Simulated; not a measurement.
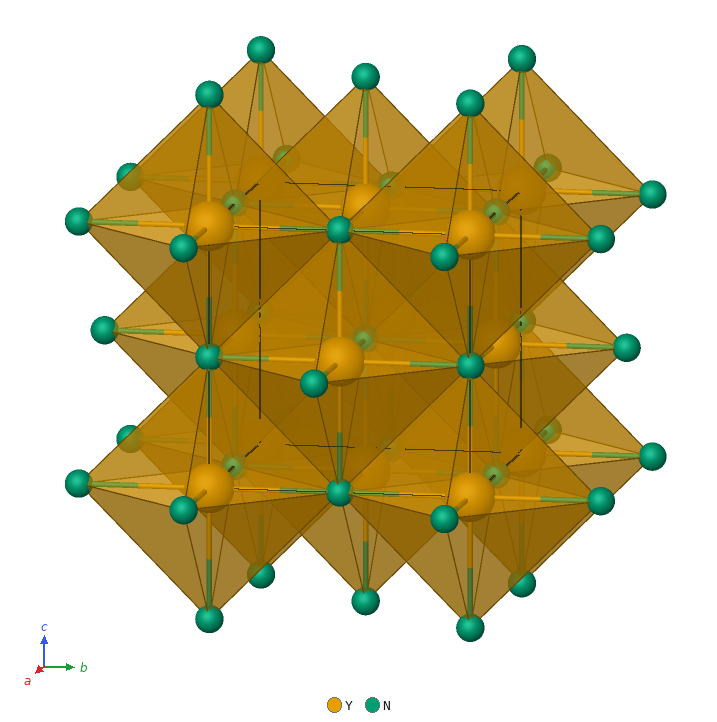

We look at a polyhedral model of the crystal slightly off an axis. The conventional unit cell is outlined; an atom on or near a face, edge or corner is repeated at each equivalent position. Some atoms of the next cells are drawn as well.

YN, rock salt (NaCl type), space group Fm-3m (No. 225), a = 4.896 Å, b = 4.896 Å, c = 4.896 Å, α = 90.00°, β = 90.00°, γ = 90.00°. The structure comes from a structure type filled with these elements by a generator (whether the compound takes this form wasn't checked). Earlier steps of the study may have refined or changed the cell and positions. An electronic-structure calculation with the program was run on it.

This one geometry was computed with an electronic-structure code (DFT, plane waves, PAW) at four levels of theory: HSE06, r2SCAN with spin-orbit coupling, r2SCAN and PBE. It was relaxed beforehand with r2SCAN.

Which level gives the highest pressure at this volume, and what does that say about its equilibrium volume?

Highest: PBE (1.0 GPa), which points to the largest equilibrium volume. Lowest, with the smallest volume: HSE06 (-1.4 GPa). Levels within 0.5 GPa of each other can't be told apart.

How does the band gap change with the level of theory?

PBE: a gap of 0.20 eV, indirect; r2SCAN with spin-orbit coupling: a gap of 0.56 eV, indirect; r2SCAN: a gap of 0.58 eV, indirect; HSE06: a gap of 1.09 eV, indirect.

Collect the results in a table.

| level | cutoff (eV) | k-mesh of the run's cell | gap (eV) | pressure (GPa) |
| --- | --- | --- | --- | --- |
| HSE06 | 420 | 6×6×6 | 1.09 | -1.4 |
| r2SCAN with spin-orbit coupling | 500 | 10×10×10 | 0.56 | 0.0 |
| r2SCAN | 500 | 10×10×10 | 0.58 | 0.0 |
| PBE | 420 | 10×10×10 | 0.20 | 1.0 |

Gaps are taken on the k-mesh, the band path or extra points of each run.

Cost: 4 timed runs behind this (inputs of 2 atoms) took 0.7 to 32 s of wall time each, on 2 threads of AMD EPYC 7R13 (Zen 3), plus one NVIDIA H100 GPU for 2 of the runs. Among them: PBE single point, 0.7 s on 2 threads; r2SCAN single point, 1.6 s on 2 threads; HSE06 single point, 32 s on one NVIDIA H100 GPU, with 2 threads. The times give a sense of scale, and aren't a controlled comparison. The hosts were shared, so the times are rough. The program was a development build.
